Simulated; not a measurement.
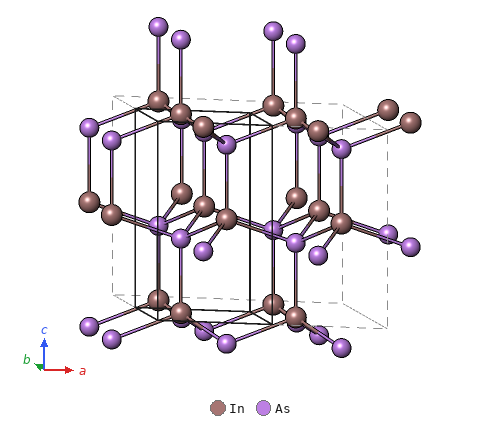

System InAs (space group P6_3mc, No. 186); source of the atomic positions: coordinates from a relaxation with the program, DFT, r2SCAN+rVV10, plane waves, PAW; the starting structure was generated, so it need not be a known form of this composition.

Bonds are taken as As–In below 3 Å; no other contact counts. Simplification: prune 0- and 1-connected atoms, fold 2-connected ones into links.

### What kind of net remains, and which atoms are its nodes?

A uninodal 4-connected, three-periodic net: In and As are 4-connected nodes.

### Name the underlying net.

It is the lon net, known from lonsdaleite, wurtzite and tridymite.

### Is the net interpenetrated?

It is a single net, without interpenetration.

### How many nodes does the smallest cycle have?

Six.

The simplified net, drawn on the atoms' positions. Nodes are coloured by element. Edges to nodes outside the piece are drawn as stubs.

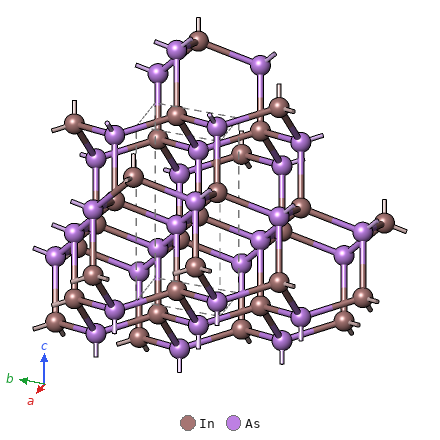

Run time: the r2SCAN+rVV10 relaxation behind this (4 atoms in its input) took 34 s on 2 threads of AMD EPYC 7R13 (Zen 3), with a peak memory of 0.87 GiB. The host was shared with other jobs. The program was a development build.
